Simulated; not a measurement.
## Electronic structure of Ba$_{2}$ZnBi$_{2}$ in real space

```yaml
crystal:
  lattice:
    - [4.56861, 0.00000, 0.00000]
    - [0.00000, 4.56861, 0.00000]
    - [0.00000, 0.00000, 18.93905]
  atoms:
    - { symbol: Ba, position: [0.00000, 0.00000, 0.39774] }
    - { symbol: Ba, position: [0.50000, 0.50000, 0.89774] }
    - { symbol: Ba, position: [0.50000, 0.50000, 0.10226] }
    - { symbol: Ba, position: [0.00000, 0.00000, 0.60226] }
    - { symbol: Zn, position: [0.00000, 0.00000, 0.00000] }
    - { symbol: Zn, position: [0.50000, 0.50000, 0.50000] }
    - { symbol: Bi, position: [0.50000, 0.00000, 0.25000] }
    - { symbol: Bi, position: [0.00000, 0.50000, 0.75000] }
    - { symbol: Bi, position: [0.00000, 0.50000, 0.25000] }
    - { symbol: Bi, position: [0.50000, 0.00000, 0.75000] }
```

Space group I4/mmm; a structure from a database of computed crystals, not necessarily the ambient phase; started from the Bi2SeO2-139 prototype, which need not be the ambient phase.

The calculation used an electronic-structure code, DFT, r2SCAN+rVV10, plane waves, PAW.

The density is the valence pseudo-density of a PAW calculation; it isn't the true density close to the nuclei.

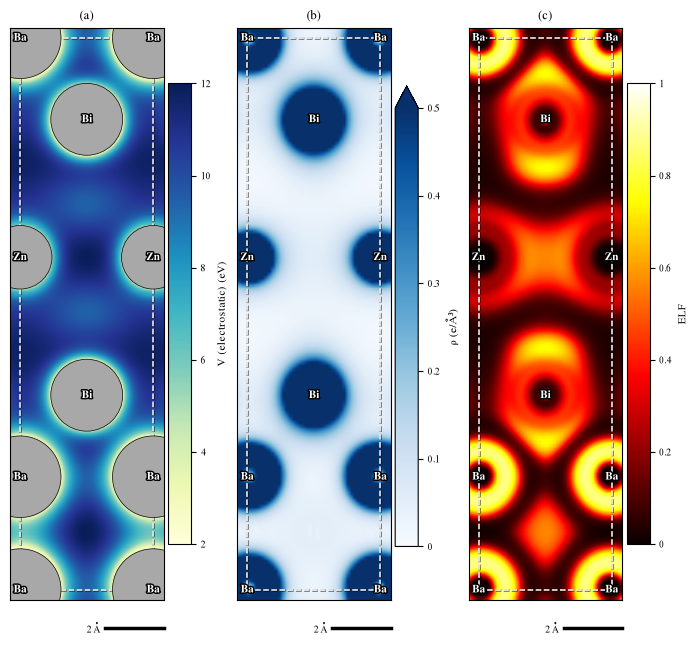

Figure 1. (a) electrostatic potential (local pseudopotential plus Hartree) felt by an electron; (b) valence charge density (pseudo); (c) ELF on the (010) plane of the conventional cell. Grey discs cover the atomic cores in the potential map.

What does the map show?

The plane passes through Ba, Zn and Bi nuclei.
Ba–Bi (3.61 Å): ρ is about 0.11 e/Å³ halfway; the ELF peaks at about 0.55 in the valence shell of Bi, 1.4 Å from its nucleus, and drops to about 0.10 between the two atoms (no shared electron pair shows on this line).
Between the atoms the lowest density in this plane is 0.01 e/Å³.
The features right at Ba lie inside the PAW spheres, where the map follows smoothed inner orbitals and isn't to be read closely.
Outside the cores the potential energy rises away from the atoms and is highest about 2.3 Å from the nearest atoms; its zero is arbitrary.

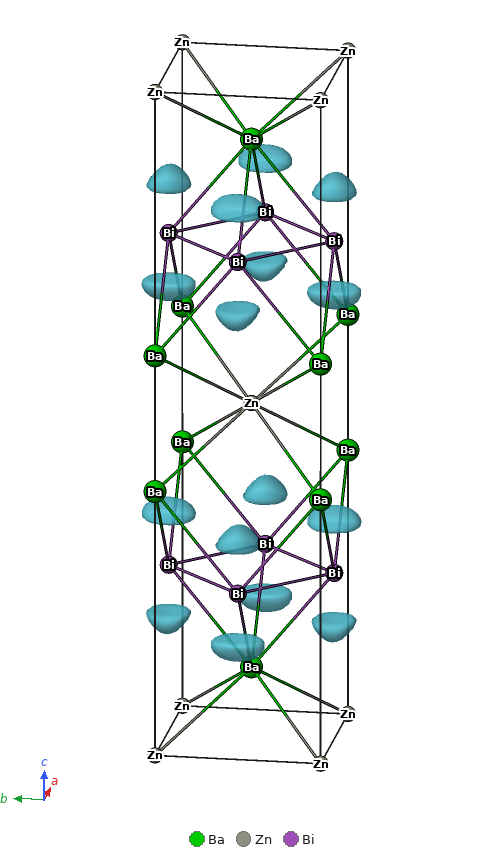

Figure 2. Isosurface of the electron localisation function at 0.65 (cyan), seen at an oblique angle. Core shells and regions of very low density are left out. Sticks mark near contacts.

Identify the bonds, lone pairs and shells in this picture.

At this value the surface marks out eight lobes on Bi, pointing away from the bonds (lone pairs), counted in one cell of 10 atoms. Regions shared between cells count once. Profiles from the grid: Bi–Bi (3.23 Å): the ELF is about 0.35 at the midpoint.

Run time: the r2SCAN+rVV10 single point behind this (5 atoms in its input) took 67 s of wall time on 2 threads of Arm Neoverse V2, with a peak memory of 1.6 GiB. Launch command: `dft run input.yaml --threads 2 --pin off --max-ram 2211MiB --backend cpu --events-out ev --progress --plain --runs-dir out`. The host was shared, so the time is rough. The program was a development build.
